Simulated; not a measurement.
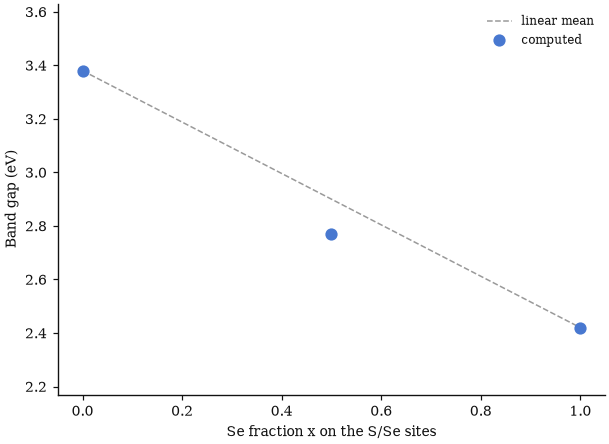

Band gap against composition for ordered alloys between ZnS (x = 0) and ZnSe (x = 1) on the zincblende lattice, each cell relaxed with r2SCAN. Gaps are the smallest over the k points computed, and direct or indirect in the zone of each ordered cell. Level of theory: HSE06, built-in PAW set, no spin polarisation, no spin-orbit coupling.

Question: How large is the bowing?

Answer: With b = (linear mean − gap)/[x(1 − x)], the cells give 0.5 eV for Zn$_{2}$SeS (CuAu order).

| cell | x | atoms | space group | volume (Å³/atom) | gap (eV) | kind |
| --- | --- | --- | --- | --- | --- | --- |
| ZnS | 0.00 | 2 | F-43m | 19.55 | 3.38 | direct |
| Zn$_{2}$SeS | 0.50 | 4 | P-4m2 (CuAu order) | 21.10 | 2.77 | direct |
| ZnSe | 1.00 | 2 | F-43m | 22.72 | 2.42 | direct |

The end compounds differ by 5.1 % in lattice parameter (cube root of the volume). Small ordered cells aren't random alloys; their gaps depend on the ordering. The k mesh is thin for exact exchange. The PAW data sets were made with another functional. Zn$_{2}$SeS and ZnSe: spin-orbit coupling is left out, which matters for Se. Zn$_{2}$SeS: the cell was built by a generator and needn't be a form met in nature.

Time and hardware: 3 timed runs behind this (HSE06 single point; inputs of 2 to 4 atoms) took 9.2 to 91 s of wall time each, on 2 to 4 threads of AMD EPYC 9R45 (Zen 5) or Arm Neoverse V1 (where recorded). Some hosts were shared with other jobs. The program was a development build.
